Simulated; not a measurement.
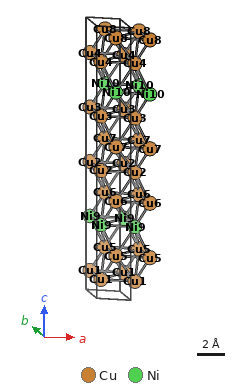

Starting structure of a crystal of Cu$_{4}$Ni (a generated structure, set up in P6_3/mmc) (coarse preliminary run). Style: ball-and-stick. Shown: the cell of the calculation, repeated 2 × 2 × 1 with one cell outlined, slightly off an axis.

Computed with DFT PBE, scalar-relativistic, plane waves, PAW.

The input:
```yaml
crystal:
  lattice:
    - [2.589472, 0.0, 0.0]
    - [-1.294736, 2.24254853, 0.0]
    - [0.0, 0.0, 21.06116486]
  atoms:
    - { symbol: Cu, position: [0.33333333, 0.66666667, 0.05] }
    - { symbol: Cu, position: [0.33333333, 0.66666667, 0.45] }
    - { symbol: Cu, position: [0.33333333, 0.66666667, 0.65] }
    - { symbol: Cu, position: [0.33333333, 0.66666667, 0.85] }
    - { symbol: Cu, position: [0.66666667, 0.33333333, 0.15] }
    - { symbol: Cu, position: [0.66666667, 0.33333333, 0.35] }
    - { symbol: Cu, position: [0.66666667, 0.33333333, 0.55] }
    - { symbol: Cu, position: [0.66666667, 0.33333333, 0.95] }
    - { symbol: Ni, position: [0.33333333, 0.66666667, 0.25], spin: 2.0 }
    - { symbol: Ni, position: [0.66666667, 0.33333333, 0.75], spin: 2.0 }
basis:
  ecutwfc: 420
kpoints:
  mp_grid: { grid: [6, 6, 1] }
hamiltonian:
  xc: pbe
scf:
  occupations: { method: gaussian, width: 0.1 }
  lower_state_search: "off"
output:
  forces: true
  stress: true
  eigenvalues: true
  populations: true
magnetization:
  spin_polarized: true
relax:
  adjacent_minimum: "off"
  f_tol: 0.04
  max_steps: 70
  cell: { stress_tol: 0.4 }
```

Command:
```bash
dft run input.yaml --threads 1 --pin off --max-ram 2560MiB --backend cpu --events-out ev --progress --plain --runs-dir out
```

> Predict the outcome.

After 4 accepted moves (5 points after the start) the energy has fallen by 12.1 meV per atom. The largest force component goes from 0.22 to 0.0013 eV/Å. The pressure goes from −5.46 to 0.05 GPa. The SCF was repeated once at an unchanged geometry on a basis and grid sized afresh for the cell, which shifted the energy by 0.4 meV per atom at most. The largest moves relative to the cell, 0.040 Å, are those of Cu3, Cu4, Cu5 and Cu6. Cu6 goes along −c. Ni stays in place. The drawn cell changes as follows: a = b 2.589 → 2.531 Å (−2.3 %), c 21.061 → 21.183 Å (+0.6 %); the volume changes by −3.9 %. Near-neighbour distances that change, for instance: Cu1–Cu1 2.589 → 2.531 Å, Ni10–Ni10 2.589 → 2.531 Å, Cu3–Ni10 2.583 → 2.541 Å, Cu1–Cu8 2.583 → 2.596 Å. The space group stays P6_3/mmc (No. 194). The program noted that the starting moments weren't kept. The run took 2.7 min on 1 thread of Intel(R) Xeon(R) Platinum 8259CL CPU @ 2.50GHz (Skylake/Cascade Lake), on a shared host, peak memory 0.63 GiB.

Step by step:

| step | E − E(0), meV/atom | largest force component, eV/Å | pressure, GPa | volume, Å³/atom | note |
| --- | --- | --- | --- | --- | --- |
| 0 | 0.00 | 0.2229 | -5.46 | 12.230 |  |
| 1 | -8.74 | 0.1305 | -2.52 | 11.953 |  |
| 2 | -12.20 | 0.0322 | 0.58 | 11.703 |  |
| 3 | -12.41 | 0.0224 | 0.13 | 11.738 |  |
| 4 | -12.46 | 0.0013 | 0.01 | 11.748 |  |
| 5 | -12.09 | 0.0013 | 0.05 | 11.748 | same geometry, new basis |

The structure at the end:

```
CELL_PARAMETERS angstrom
2.53057 0.00000 0.00000
-1.26528 2.19154 0.00000
0.00000 0.00000 21.18285
ATOMIC_POSITIONS crystal
Cu 0.33333 0.66667 0.05064
Cu 0.33333 0.66667 0.44936
Cu 0.33333 0.66667 0.65188
Cu 0.33333 0.66667 0.84812
Cu 0.66667 0.33333 0.15188
Cu 0.66667 0.33333 0.34812
Cu 0.66667 0.33333 0.55064
Cu 0.66667 0.33333 0.94936
Ni 0.33333 0.66667 0.25000
Ni 0.66667 0.33333 0.75000
```

The end point in the same view:

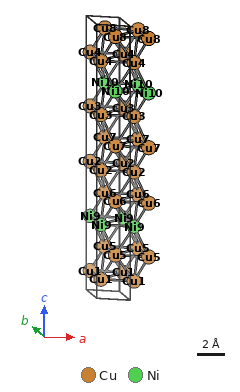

Limits of the set-up: the k-point mesh may be coarse for a cell with partly filled bands.
